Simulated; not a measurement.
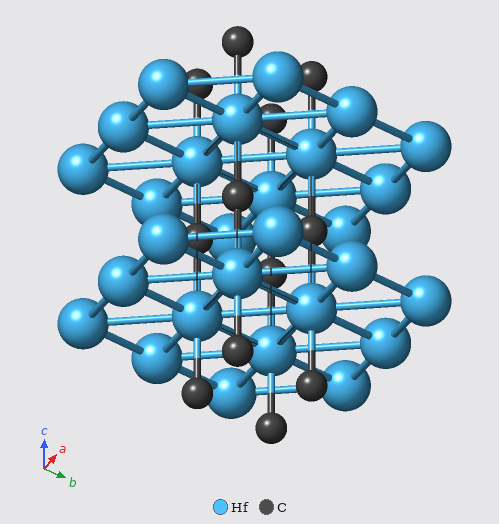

Ball-and-stick representation of a periodic structure, projected from a general direction. The simulation cell is outlined; an atom on or near a face, edge or corner is repeated at each equivalent position. Bonds that leave the box are completed with the atoms at their other ends.

Here is the input:
```yaml
crystal:
  lattice:
    - [3.054347538, 0.0, 0.0]
    - [-1.527173769, 2.6451425599, 0.0]
    - [0.0, 0.0, 4.4203645734]
  atoms:
    - { symbol: Hf, position: [0.0, 0.0, 0.0] }
    - { symbol: C, position: [0.0, 0.0, 0.5] }
basis:
  ecutwfc: 420
kpoints:
  mp_grid: { grid: [24, 24, 12] }
  band_path:
    path:
      - [[0.0, 0.0, 0.0], [0.5, 0.0, 0.0], [0.33333333, 0.33333333, 0.0], [0.0, 0.0, 0.0], [0.0, 0.0, 0.5], [0.5, 0.0, 0.5], [0.33333333, 0.33333333, 0.5], [0.0, 0.0, 0.5]]
      - [[0.5, 0.0, 0.5], [0.5, 0.0, 0.0]]
      - [[0.33333333, 0.33333333, 0.5], [0.33333333, 0.33333333, 0.0]]
    npoints: 14
hamiltonian:
  xc: pbe
scf:
  occupations: { method: gaussian, width: 0.1 }
  n_extra_bands: 6
output:
  forces: true
  stress: true
  eigenvalues: true
  populations: true
  dos: { projected: true, de: 0.02, nscf_kmesh: { grid: [29, 29, 15] } }
  bader: true
  write_density: true
  write_potential: true
  elf: true
  volumetric_format: npy
```
Run as:
```sh
dft run input.yaml --threads 1 --pin off --max-ram 2560MiB --backend cpu --events-out ev --progress --plain --runs-dir out
```

Method used: unnamed code, DFT PBE, scalar-relativistic, plane waves, PAW. It ran with E_cut = 420 eV, a 24×24×12 k-point grid, Gaussian smearing of 0.1 eV, no spin polarisation.

> How large a gap does the method give, if there is one?

No gap: in this calculation bands cross the Fermi level.

> How far is the cell from zero pressure?

The computed pressure is 0.0 GPa, close to zero.

The model was built from a random cell made by a generator, so it need not be a real form of the compound. Earlier steps of the study may have refined or changed the cell and positions. It was run through an electronic-structure code as a DFT input.

Cost: the PBE single point behind this (2 atoms in its input) needed 32 s on one thread of Intel Xeon Platinum 8488C (Sapphire Rapids), with a peak memory of 0.66 GiB. The host was shared with other jobs. The program was a development build.
